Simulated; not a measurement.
Input file:

```
crystal:
  lattice:
    - [4.5784684804, 0.0, 0.0]
    - [-2.2892342402, 3.9650700144, 0.0]
    - [0.0, 0.0, 7.6481198974]
  atoms:
    - { symbol: In, position: [0.3333333333, 0.6666666667, 0.0017332856] }
    - { symbol: In, position: [0.6666666667, 0.3333333333, 0.5017332856] }
    - { symbol: Sb, position: [0.3333333333, 0.6666666667, 0.3732667144] }
    - { symbol: Sb, position: [0.6666666667, 0.3333333333, 0.8732667144] }
kpoints:
  mp_grid: { grid: [6, 6, 4] }
  band_path:
    path:
      - [0.0, 0.0, 0.0]
      - [0.5, 0.0, 0.0]
      - [0.3333333333, 0.3333333333, 0.0]
      - [0.0, 0.0, 0.5]
      - [0.5, 0.0, 0.5]
      - [0.3333333333, 0.3333333333, 0.5]
      - [0.0, 0.0, -0.04012]
    npoints: 1
hamiltonian:
  xc: r2scan
scf:
  occupations: { method: fermi_dirac, width: 0.02 }
  n_extra_bands: 5
output:
  forces: true
  stress: true
  eigenvalues: true
  write_density: true
  write_potential: true
  elf: true
  volumetric_format: npy
```

Command:

```sh
dft run input.yaml --threads 2 --pin off --max-ram 29491MiB --backend cpu --events-out ev --progress --plain --runs-dir out
```

Below, planes, directions and counts refer to the conventional cell (a = 4.58 Å, b = 4.58 Å, c = 7.65 Å, α = 90.00°, β = 90.00°, γ = 120.00°).

Space group P6₃mc; started from the wurtzite prototype, which need not be the ambient phase; changed on purpose from its base cell (epitaxial xy strain -1.0%).

These are results of an electronic-structure code, DFT, r2SCAN, plane waves, PAW, not measurements.

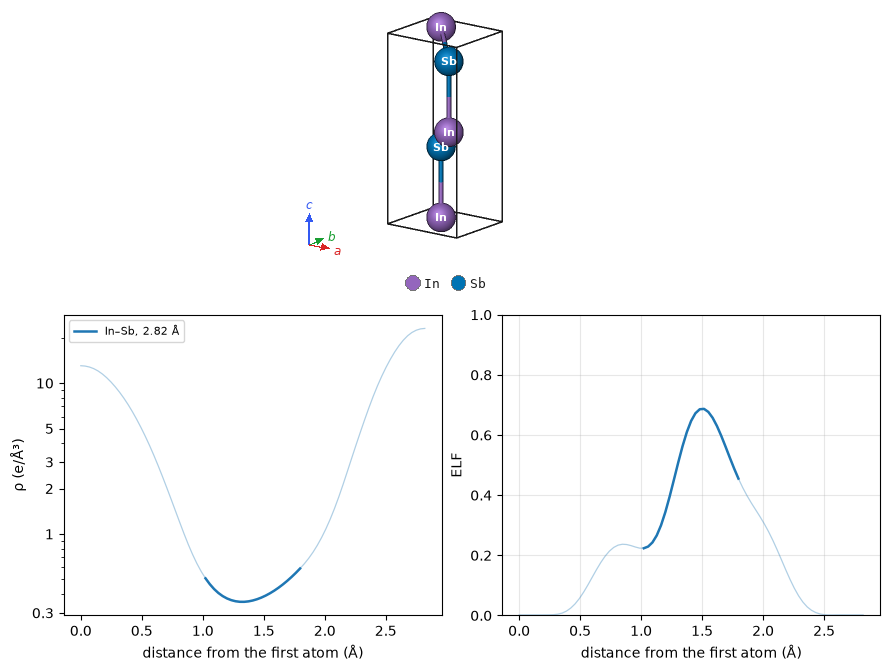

InSb. Valence pseudo-density and electron localisation function along straight lines between neighbouring atoms. Thin, pale parts lie inside the atomic spheres. The structure is drawn too.

In a PAW calculation such maps are meaningful between the atoms, not at the nuclei.

> What can be read from the curves?

In–Sb (2.82 Å): the density is about 0.36 e/Å³ at the midpoint; the ELF peaks at about 0.70 between the atoms.

Time and hardware: the r2SCAN single point behind this (4 atoms in its input) took 8.2 s of wall time on 2 threads of AMD EPYC 7R13 (Zen 3), with a peak memory of 0.84 GiB. The host was shared, so the time is rough. The program was a development build.
